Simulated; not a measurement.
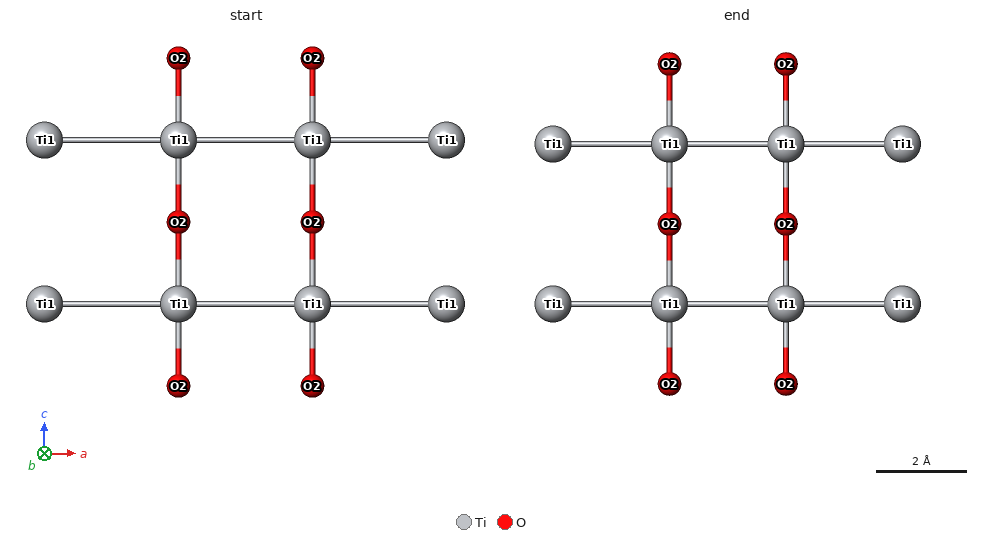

The structure of crystalline TiO (a generated structure, set up in P4/mmm) before (left) and after (right) a relaxation, at one scale.

The picture is a ball-and-stick view of the cell of the calculation, seen along the b axis.

The run lets cell and atoms move.

Level of theory: Kohn-Sham DFT of a periodic cell, PBE, built-in PAW.

Input file:
```yaml
crystal:
  lattice:
    - [3.00939, 0.0, 0.0]
    - [0.0, 3.00939, 0.0]
    - [0.0, 0.0, 3.68042]
  atoms:
    - { symbol: Ti, position: [0.0, 0.0, 0.0] }
    - { symbol: O, position: [0.0, 0.0, 0.5] }
hamiltonian:
  xc: pbe
  pseudopotentials: { kind: paw }
kpoints:
  mp_grid: { grid: [9, 9, 7] }
scf:
  occupations: { method: fermi_dirac, width: 0.05 }
output:
  forces: true
  stress: true
  eigenvalues: true
relax:
  f_tol: 0.01
  max_steps: 40
  cell: { stress_tol: 0.05, p_target: 30.0 }
```

Command:
```bash
dft run input.yaml --threads 2 --pin off --max-ram 5632MiB --backend cpu --events-out ev --progress --plain --runs-dir out
```

Q: What changed between the two?

A: The atoms keep their places relative to the cell (all moves are under 0.005 Å). The drawn cell changes as follows: a = b 3.009 → 2.616 Å (−13.1 %), c 3.680 → 3.592 Å (−2.4 %); the volume changes by −26.2 %. Some distances before and after: Ti1–Ti1 3.009 → 2.616 Å, Ti1–O2 1.840 → 1.796 Å. The space group stays P4/mmm (No. 123). The energy rises by 314 meV per atom in 7 accepted moves (9 points after the start). With the target pressure of 30 GPa, the enthalpy E + pV changes by −505 meV per atom. All forces vanish by symmetry, so only the cell relaxes. The pressure goes from 0.13 to 30.00 GPa. At 2 points the geometry stayed and the basis and grid were re-selected for the new cell (energy shift of 2.9 meV per atom at most each time). The run took 9.3 s on 2 threads of Arm Neoverse V2, on a shared host, peak memory 0.32 GiB.
